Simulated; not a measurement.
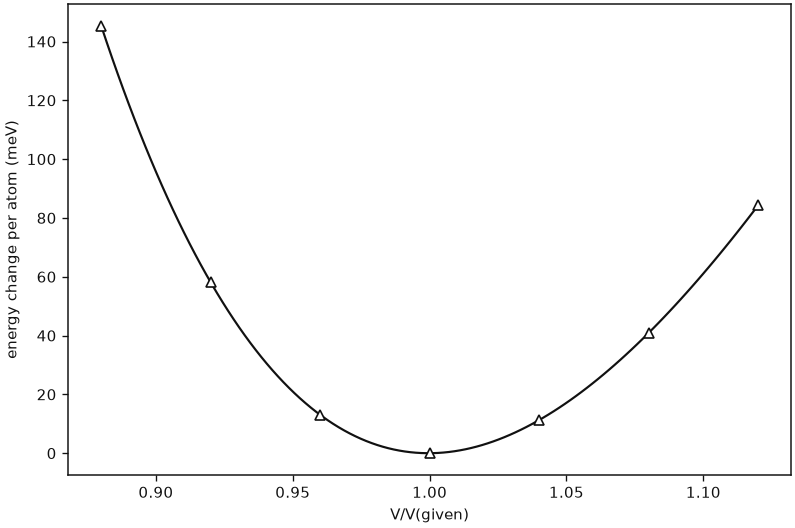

The plot gives the computed energy change per atom against V/V(given) for Au, space group P6/mmm (No. 191).

Structure:
```
CELL_PARAMETERS angstrom
4.73976 0.00000 0.00000
-2.36988 4.10475 0.00000
0.00000 0.00000 2.83164
ATOMIC_POSITIONS crystal
Au 0.00000 0.00000 0.00000
Au 0.33333 0.66667 0.50000
Au 0.66667 0.33333 0.50000
```

Calculation: plane-wave DFT, scalar-relativistic PAW made under PBE with cores redone for the functional, no dispersion; the given relaxed cell is scaled uniformly, energy at zero smearing counts from the unscaled cell, pressure at the given Fermi-Dirac smearing is positive in compression. Level: PBE, no spin polarisation.

wave cutoff 420 eV; smearing width 0.1 eV; k mesh 9×9×13.

V(given) is 18.36 Å³/atom.

From this curve and the settings, what does the calculation give for the pressure at the same points?

The pressure falls from 24.48 GPa at V/V(given) 0.88 to −10.68 GPa at 1.12, and changes sign near 1.00.

| V/V(given) | pressure (GPa) |
| --- | --- |
| 0.88 | 24.48 |
| 0.92 | 14.03 |
| 0.96 | 6.04 |
| 1.00 | −0.04 |
| 1.04 | −4.64 |
| 1.08 | −8.10 |
| 1.12 | −10.68 |

Cost: 7 timed runs behind this (PBE equation of state; inputs of 3 atoms) took 7.5 to 14 s of wall time each (median 9.5 s), on one thread of Intel Xeon Platinum 8259CL (Skylake/Cascade Lake). The hosts were shared, so the times are rough. The program was a development build.
